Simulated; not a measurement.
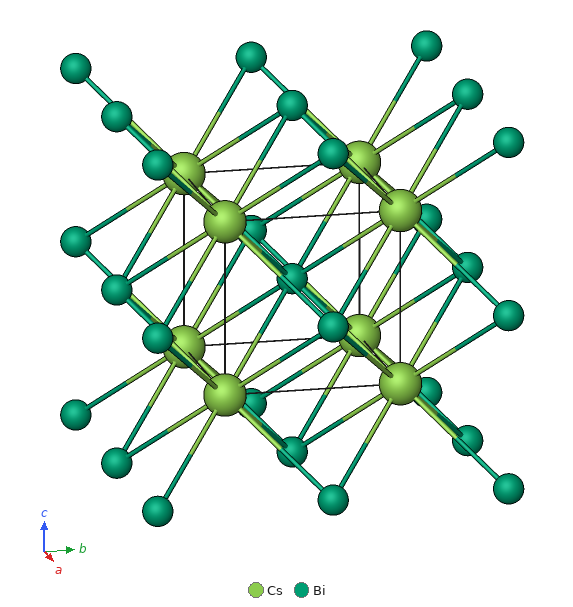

Crystal structure, ball-and-stick style, seen slightly off an axis. One conventional unit cell is framed, with atoms on its boundary repeated. The first bonded neighbours in the surrounding cells are also shown. Cell: a = 4.57 Å, b = 4.57 Å, c = 4.57 Å, α = 90.00°, β = 90.00°, γ = 90.00°.

The model was built from a structure type filled with these elements by a generator (whether the compound takes this form wasn't checked). Earlier steps of the study may have refined or changed the cell and positions. It was run through an electronic-structure code as a DFT input.

> State composition, symmetry and coordination.

It has the composition CsBi. It belongs to space group Pm-3m (No. 221) and has a primitive cubic lattice. Type of structure: caesium chloride (CsCl, B2) type. Counting shared atoms by their share gives 1 Cs, 1 Bi, or 2 atoms. The coordination shell of Cs holds eight Bi in a cubic arrangement at about 4.0 Å. Each Bi atom is coordinated by eight Cs in a cubic arrangement at about 4.0 Å. The bonds build a three-dimensional framework.

Results below were computed with DFT PBE, scalar-relativistic, plane waves, PAW; the settings were an energy cutoff of 420 eV, k-grid 12×12×12, Gaussian smearing of 0.1 eV, no spin polarisation.

> What does the calculation say: metal or gapped?

No gap: in this calculation bands cross the Fermi level.

> State the Bader charges by element.

Cs +0.61 e; Bi -0.61 e.

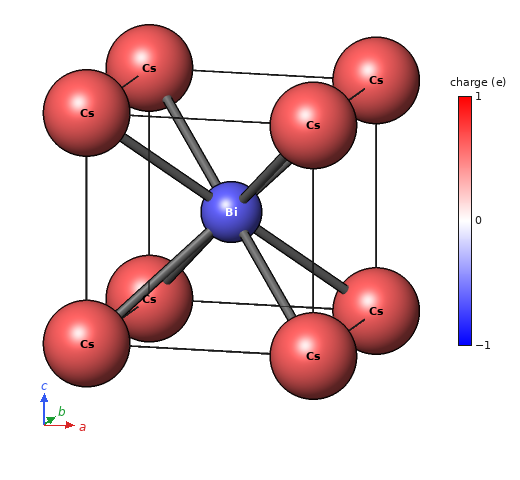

The atoms coloured by those charges. The run's cell of 2 atoms is drawn.

> Does the calculation find this structure at rest?

Yes. All forces vanish to within 0.01 eV/Å. The pressure is 0.0 GPa, close to zero.

The PBE single point behind this (2 atoms in its input) took 27 s on one thread of Arm Neoverse V1, with a peak memory of 0.42 GiB. The command was `dft run input.yaml --threads 1 --pin off --max-ram 2048MiB --backend cpu --events-out ev --progress --plain --runs-dir out`. The host was shared, so the time is rough. The program was a development build.
